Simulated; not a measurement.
# Run report: TaSi, geometry relaxation (part 2 of 2)

TaSi (4 atoms in the cell); DFT PBE, scalar-relativistic, plane waves, PAW, no spin polarisation; cutoff 420 eV, 18×18×8 k-mesh, Gaussian smearing of 0.1 eV. The structure was made by a generator, so it may or may not be a known phase.

```
basis re-selected at this cell: Δ(F+E_penalty+E_count) = -9.717e-6 eV, ΔP = +0.000 GPa vs the last step (what re-selecting the basis moved, of the pressure what is left beyond the Pulay correction that the steps carried, after the strain that the cell walked since its last selection, with what the two solves' SCF thresholds leave and, on support functions, any second-order correction that the steps lacked; it is no measure of the basis error at this ecutwfc). This SCF's stress stands 3.10e-2 GPa from its target on what of the cell is left free (relax.cell.stress_tol is 5.00e-2 GPa) and its largest allowed force component is 4.39e-3 eV/Å (relax.f_tol is 1.00e-2 eV/Å): within both
SCF converged after 5 iterations
Free energy (F): -21135.760503 eV
Harris-Foulkes:  -21135.760503 eV  (|F-HF|=7.28e-12)
Internal energy: -21135.749575 eV  (E = F + TS)
E sigma→0 (E₀):  -21135.755039 eV
Entropy (-TS):   -0.010928 eV (-2.732 meV/atom)
Fermi energy:    14.134257 eV
--- Per-component energies (eV) ---
  E_band       = -269.131892
  E_kinetic    = 815.500212
  E_local      = -1727.526985  (includes V_loc(G=0)·N_el)
  E_nonlocal   = 81.274365
  E_hartree    = 648.006248
  E_xc         = -548.714224
  E_vxc        = -503.524229  (∫ρ·V_xc dr)
  E_paw        = -17818.762230  (= ΣΔE_a)
  E_vpaw       = -230.867936  (= ΣTr[D̂ρ^β])
  E_aug_tail   = 0.000307  (compensation charges beyond the density's cutoff)
  E_ewald      = -2585.527270
  E_smearing   = -0.010928  (= −TS)
  E_closure    = 0.000000  (closes the sum)
  Σ components = -21135.760503   (vs F -21135.760503, Δ=0.00e0)
--- Forces (eV/Å), atoms counted from 1 ---
  atom   1  Ta    -0.00000000    -0.00000000    -0.00012493
  atom   2  Ta     0.00000000     0.00000000     0.00012493
  atom   3  Si     0.00000000    -0.00000000     0.00438809
  atom   4  Si     0.00000000     0.00000000    -0.00438809
  max |Σ_I F_I| component: 8.67e-19 eV/Å
--- Stress (GPa, compression-positive) ---
        0.016165       0.000000       0.000000
        0.000000       0.016165       0.000000
        0.000000       0.000000       0.031038
  P = ⅓ Tr σ = 0.0211 GPa (0.211 kbar)
--- Band table (eV; the first three rows and the last of 266) ---
  k-point 0: bands = ["-53.4790", "-53.4046", "-20.2370", "-19.9848", "-19.9848", "-19.8008", "-19.8008", "-19.6940", "1.4898", "6.8672", "8.1954", "11.7691", "13.2477", "13.2477", "13.3311", "13.3311", "13.8716", "13.8716", "15.3985", "16.7254", "16.7254"]
  k-point 1: bands = ["-53.4790", "-53.4046", "-20.2365", "-19.9847", "-19.9847", "-19.8008", "-19.8008", "-19.6947", "1.5130", "6.5948", "8.4934", "11.8135", "13.0117", "13.0117", "13.6415", "13.6415", "13.8501", "13.8501", "15.3275", "16.7012", "16.7012"]
  k-point 2: bands = ["-53.4790", "-53.4046", "-20.2351", "-19.9847", "-19.9847", "-19.8008", "-19.8008", "-19.6962", "1.5713", "6.1451", "9.0030", "11.9316", "12.8203", "12.8203", "13.7444", "13.7444", "14.1181", "14.1181", "15.1948", "16.4253", "16.4253"]
  k-point 265: bands = ["-53.4323", "-53.4323", "-20.2186", "-20.2186", "-20.1819", "-19.8726", "-19.7510", "-19.7510", "5.8013", "5.8013", "8.5825", "9.9463", "9.9463", "11.6606", "12.2627", "13.4468", "13.4468", "15.5693", "16.2385", "16.2385", "17.4455"]
--- Relaxed structure (4 steps of the walk, 3 accepted, 1 SCFs on fresh bases) ---
  F+E_penalty+E_count = -21135.76050322 eV   max|allowed force component| = 4.388e-3 eV/Å   (the final SCF, on the basis selected at the relaxed cell)
  cell:  # Å, volume = 68.4093 Å³
    - [3.4345860091061056, 0.0, -4.306818006902149e-34]
    - [-1.7172930045530528, 2.9744387353684987, -5.006398424489828e-33]
    - [0.0, -9.908817924298474e-33, 6.696317480524355]
  atoms:
    - { symbol: Ta, position: [0.33333333333333337, 0.6666666666666667, 0.8463408723463484] }
    - { symbol: Ta, position: [0.6666666666666667, 0.33333333333333337, 0.15365912765365144] }
    - { symbol: Si, position: [0.33333333333333337, 0.6666666666666667, 0.4076616213542276] }
    - { symbol: Si, position: [0.6666666666666667, 0.33333333333333337, 0.5923383786457723] }
```

**Trajectory as extended XYZ (Å, eV, eV/Å), 5 frames, from step=1 to step=5**
```
4
Lattice="3.4292 0.0000 0.0000 -1.7146 2.9698 0.0000 0.0000 0.0000 6.7147" Properties=species:S:1:pos:R:3:forces:R:3 step=1 energy=-21135.76011 pressure_GPa=-0.02
Ta    0.0000    1.9799    5.6803    0.0000   0.0000   0.0384
Ta    1.7146    0.9899    1.0344    0.0000   0.0000  -0.0384
Si    0.0000    1.9799    2.7367    0.0000   0.0000   0.0147
Si    1.7146    0.9899    3.9780    0.0000   0.0000  -0.0147
4
Lattice="3.4350 0.0000 0.0000 -1.7175 2.9748 0.0000 0.0000 0.0000 6.6828" Properties=species:S:1:pos:R:3:forces:R:3 step=2 energy=-21135.75989 pressure_GPa=0.37 accepted=F
Ta    0.0000    1.9832    5.6606    0.0000   0.0000  -0.0761
Ta    1.7175    0.9916    1.0221    0.0000   0.0000   0.0761
Si    0.0000    1.9832    2.7229    0.0000   0.0000   0.0125
Si    1.7175    0.9916    3.9599    0.0000   0.0000  -0.0125
4
Lattice="3.4352 0.0000 0.0000 -1.7176 2.9750 0.0000 0.0000 0.0000 6.6994" Properties=species:S:1:pos:R:3:forces:R:3 step=3 energy=-21135.76046 pressure_GPa=-0.12
Ta    0.0000    1.9833    5.6699    0.0000   0.0000   0.0016
Ta    1.7176    0.9917    1.0296    0.0000   0.0000  -0.0016
Si    0.0000    1.9833    2.7314    0.0000   0.0000   0.0001
Si    1.7176    0.9917    3.9681    0.0000   0.0000  -0.0001
4
Lattice="3.4346 0.0000 0.0000 -1.7173 2.9744 0.0000 0.0000 0.0000 6.6963" Properties=species:S:1:pos:R:3:forces:R:3 step=4 energy=-21135.76049 pressure_GPa=0.02
Ta    0.0000    1.9830    5.6674    0.0000   0.0000  -0.0002
Ta    1.7173    0.9915    1.0290    0.0000   0.0000   0.0002
Si    0.0000    1.9830    2.7298    0.0000   0.0000   0.0044
Si    1.7173    0.9915    3.9665    0.0000   0.0000  -0.0044
4
Lattice="3.4346 0.0000 0.0000 -1.7173 2.9744 0.0000 0.0000 0.0000 6.6963" Properties=species:S:1:pos:R:3:forces:R:3 step=5 energy=-21135.76050 pressure_GPa=0.02
Ta    0.0000    1.9830    5.6674    0.0000   0.0000  -0.0001
Ta    1.7173    0.9915    1.0290    0.0000   0.0000   0.0001
Si    0.0000    1.9830    2.7298    0.0000   0.0000   0.0044
Si    1.7173    0.9915    3.9665    0.0000   0.0000  -0.0044
```

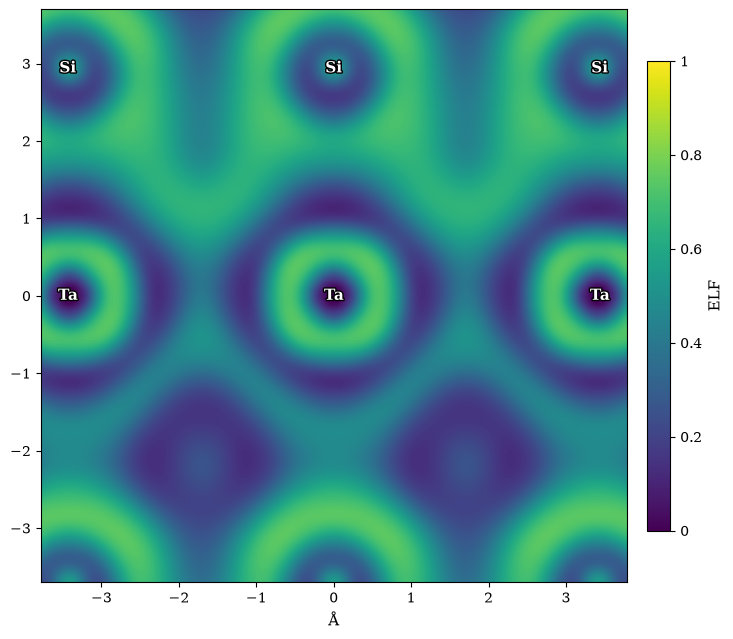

*Electron localisation function on the (010) plane of the conventional cell.*

Atoms in the plane: Ta and Si. Ta–Si (2.94 Å): the ELF is about 0.30 at the midpoint. The strong features right at Ta lie inside the PAW spheres (semicore, d or f shells) and say nothing about bonding. The plotted fields are those of the smooth pseudo-waves, so they aren't physical inside the PAW spheres.

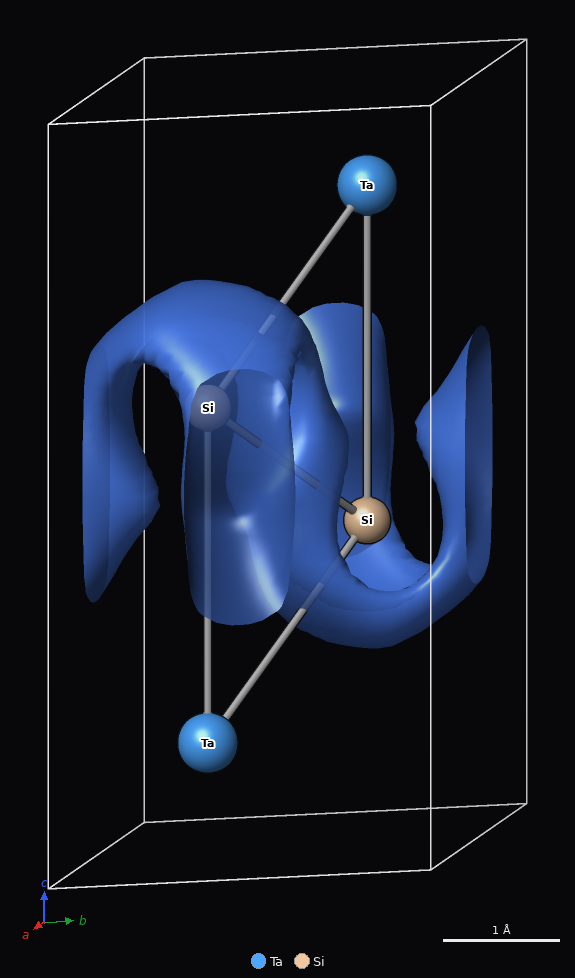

*Isosurface of the ELF at 0.7 (blue), seen slightly off an axis. Core shells and regions of very low density are left out. Sticks mark near contacts. The outline is the cell set on symmetry axes.*

The ELF exceeds this value in sheets that run through the cell in two directions, counted in one cell of 4 atoms. Profiles from the grid: Si–Si (2.34 Å): the ELF peaks at about 0.85 between the atoms (localised, shared-pair bonding). Ta–Si (2.61 Å): the ELF is about 0.40 at the midpoint.

This output came from the following input.

**The input**
```yaml
crystal:
  lattice:
    - [3.4292379864, 0.0, 0.0]
    - [-1.7146189932, 2.9698072118, 0.0]
    - [0.0, 0.0, 6.7146763962]
  atoms:
    - { symbol: Ta, position: [0.3333333333, 0.6666666667, 0.8459511165] }
    - { symbol: Ta, position: [0.6666666667, 0.3333333333, 0.1540488835] }
    - { symbol: Si, position: [0.3333333333, 0.6666666667, 0.4075703654] }
    - { symbol: Si, position: [0.6666666667, 0.3333333333, 0.5924296346] }
basis:
  ecutwfc: 420
kpoints:
  mp_grid: { grid: [18, 18, 8] }
hamiltonian:
  xc: pbe
scf:
  occupations: { method: gaussian, width: 0.1 }
output:
  forces: true
  stress: true
  eigenvalues: true
  write_density: true
  write_potential: true
  elf: true
  volumetric_format: npy
relax:
  adjacent_minimum: "off"
  f_tol: 0.01
  max_steps: 80
  cell: { stress_tol: 0.05 }
```

Command:
```bash
dft run input.yaml --threads 1 --pin off --max-ram 2560MiB --backend cpu --events-out ev --progress --plain --runs-dir out
```

**Key numbers**

- outcome: converged
- space group (tolerance 0.01 Å): P-3m1 (164)
- electrons treated: 34
- free energy: −21135.7605 eV
- Fermi energy: 14.134 eV
- gap on the k-point mesh: none (metallic)
- pressure: 0.02 GPa
- final volume: 68.41 Å³
- largest force (length of the vector) at the end: 0.004 eV/Å
- final cell: a = 3.435 Å, b = 3.435 Å, c = 6.696 Å, α = 90.00°, β = 90.00°, γ = 120.00°
- hardware: 1 thread of Intel Xeon @ 2.70GHz, 189 GiB of memory available, shared host
- wall time: 2 min
- peak memory: 0.62 GiB

**Notes**

Spin–orbit coupling is left out, which matters for Ta.
